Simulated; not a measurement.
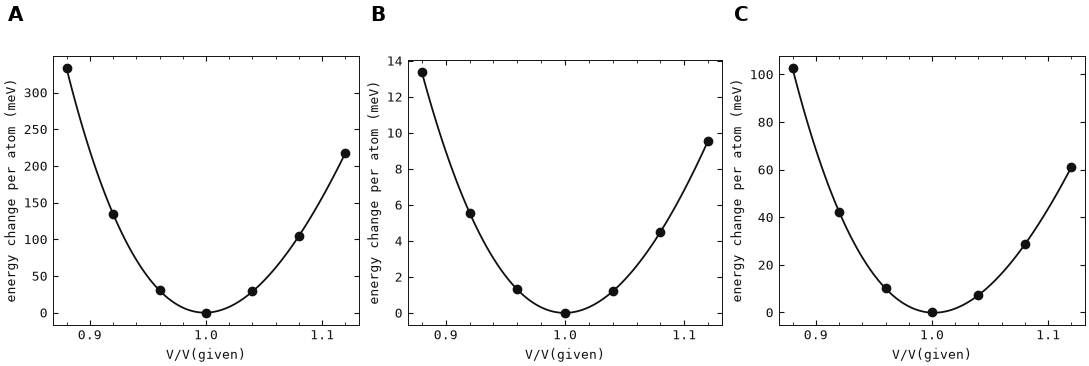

Each panel shows the energy change per atom against V/V(given) for one of these solids: Li, Pm-3m (No. 221), 20.3 Å³/atom; Os, Fm-3m (No. 225), 14.0 Å³/atom; Sb, Pm-3m (No. 221), 28.6 Å³/atom.

Method: plane-wave DFT, scalar-relativistic PAW made under PBE with cores redone for the functional, no dispersion; the given relaxed cell is scaled uniformly, energy at zero smearing counts from the unscaled cell, pressure at the given Fermi-Dirac smearing is positive in compression. Level: PBEsol, no spin polarisation.

Which panel belongs to which solid?

A is Os (energy change per atom from 0 meV to 333 meV, V0 13.94 Å³/atom, B0 424 GPa); B is Li (energy change per atom from 0.00 meV to 13.36 meV, V0 20.33 Å³/atom, B0 12.3 GPa); C is Sb (energy change per atom from 0 meV to 103 meV, V0 28.68 Å³/atom, B0 60.7 GPa).

Time and hardware: 21 timed runs behind this (PBEsol equation of state) needed 0.31 to 1.4 s of wall time each (median 0.98 s), on 2 threads of various Arm Neoverse processors. The hosts were shared with other jobs. The program was a development build.
